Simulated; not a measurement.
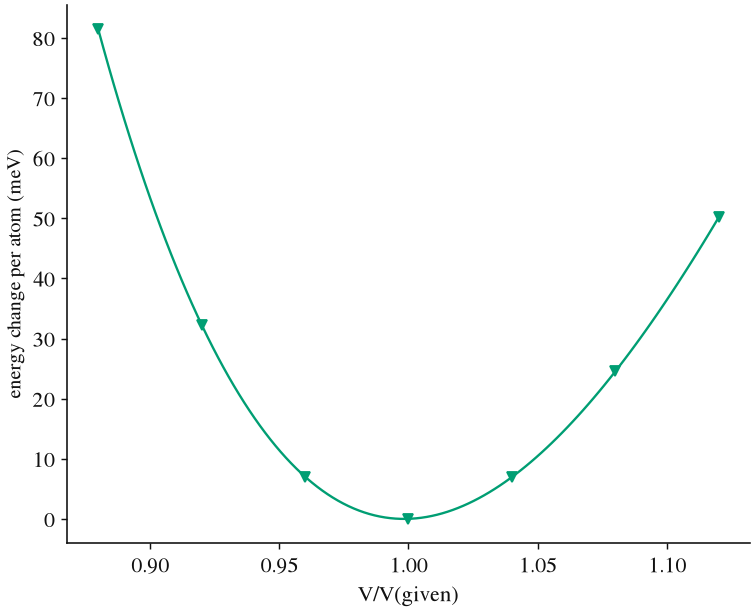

The figure shows the energy change per atom against V/V(given) for Ag, space group Pm-3m (No. 221).

Structure:
```xyz
1
Lattice="2.7522 0.0000 0.0000 0.0000 2.7522 0.0000 0.0000 0.0000 2.7522" Properties=species:S:1:pos:R:3 pbc="T T T"
Ag    0.0000    0.0000    0.0000
```

Method: plane-wave DFT, scalar-relativistic PAW made under PBE with cores redone for the functional, no dispersion; the given relaxed cell is scaled uniformly, energy at zero smearing counts from the unscaled cell, pressure at the given Fermi-Dirac smearing is positive in compression. Level: PBE, no spin polarisation.

- wave cutoff: 420 eV
- smearing width: 0.1 eV
- k mesh: 13×13×13

V(given) is 20.85 Å³/atom.

From this curve and the settings, what does the calculation give for the pressure at the same points?

The pressure falls from 12.17 GPa at V/V(given) 0.88 to −5.53 GPa at 1.12, and changes sign near 1.00.

| V/V(given) | pressure (GPa) |
| --- | --- |
| 0.88 | 12.17 |
| 0.92 | 6.95 |
| 0.96 | 2.95 |
| 1.00 | −0.10 |
| 1.04 | −2.44 |
| 1.08 | −4.20 |
| 1.12 | −5.53 |

Run times: 7 timed runs behind this (PBE equation of state) took 1.5 to 3.7 s of wall time each (median 2.3 s), on one thread of Intel Xeon Platinum 8259CL (Skylake/Cascade Lake). Launch command: `dft run input.yaml --threads 1 --pin off --max-ram 3584MiB --backend cpu --events-out ev --progress --plain --runs-dir out`. The hosts were shared, and the program was a development build.
